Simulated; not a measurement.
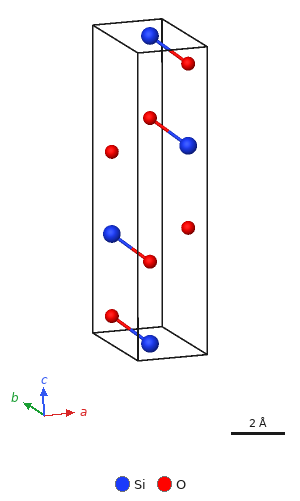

Normal modes of a crystal of SiO2 (a generated structure), at the zone centre. A ball-and-stick model of the conventional cell (3 times the calculation's cell), seen from a free direction. Lengths and directions refer to the drawn axes.

The calculation used DFT PBE+D3(BJ), scalar-relativistic, plane waves, PAW.

The input:
```yaml
crystal:
  lattice:
    - [2.3273042415, -1.3436783812, 0.0122372926]
    - [2.3273042415, 1.3436783812, 0.0122372926]
    - [-1.5767386128, 0.0, 4.5663930066]
  atoms:
    - { symbol: Si, position: [0.5, 0.5, 0.0] }
    - { symbol: O, position: [0.2333799718, 0.2333799718, 0.1999938444] }
    - { symbol: O, position: [0.7666200282, 0.7666200282, 0.8000061556] }
basis:
  ecutwfc: 420
kpoints:
  mp_grid: { grid: [12, 12, 6] }
hamiltonian:
  xc: pbe
  dispersion: d3bj
scf:
  occupations: { method: fixed }
output:
  eigenvalues: true
phonons:
  method: dfpt
  dielectric: true
  rigid_motions: translations
  eigenvectors: true
  qmesh: [4, 4, 2]
  temperatures: { t_max: 1000, t_step: 100 }
  qpath:
    path:
      - [[0.0, 0.0, 0.0], [-0.34293232, 0.34293232, 0.0]]
      - [[-0.65706768, -0.34293232, 0.0], [-0.5, -0.5, 0.0], [0.0, 0.0, 0.0], [-0.5, -0.5, 0.5], [-0.68584702, -0.31415298, 0.5]]
      - [[-0.31415298, 0.31415298, 0.5], [0.0, 0.0, 0.5], [0.0, 0.0, 0.0]]
      - [[-0.5, 0.0, 0.5], [0.0, 0.0, 0.0], [-0.5, 0.0, 0.0]]
    npoints: 8
```

Launched with:
```bash
dft run input.yaml --threads 1 --pin off --max-ram 2560MiB --backend cpu --events-out ev --progress --plain --runs-dir out
```

Frequencies are those without the non-analytic (LO–TO) term.

Q: List the optical modes.

A: The calculation's cell holds 3 atoms, so there are 6 optical modes, in 4 levels. The optical modes span E_g + E_u + A₁g + A₂u. No level is unstable.

```csv
level,symmetry,frequency (cm⁻¹),activity
1,E_g,538,Raman-active
2,E_u,556,infrared-active
3,A₁g,694,Raman-active
4,A₂u,834,infrared-active
```

The modes drawn as arrows (one member of each degenerate set):

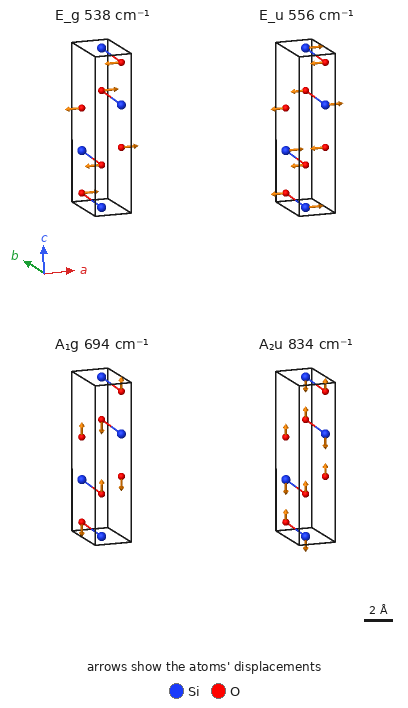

The PBE+D3(BJ) phonon run behind this took 10 min on one thread of Intel Xeon 6975P-C (Granite Rapids), with a peak memory of 1 GiB. The host was shared, so the time is rough. The program was a development build.
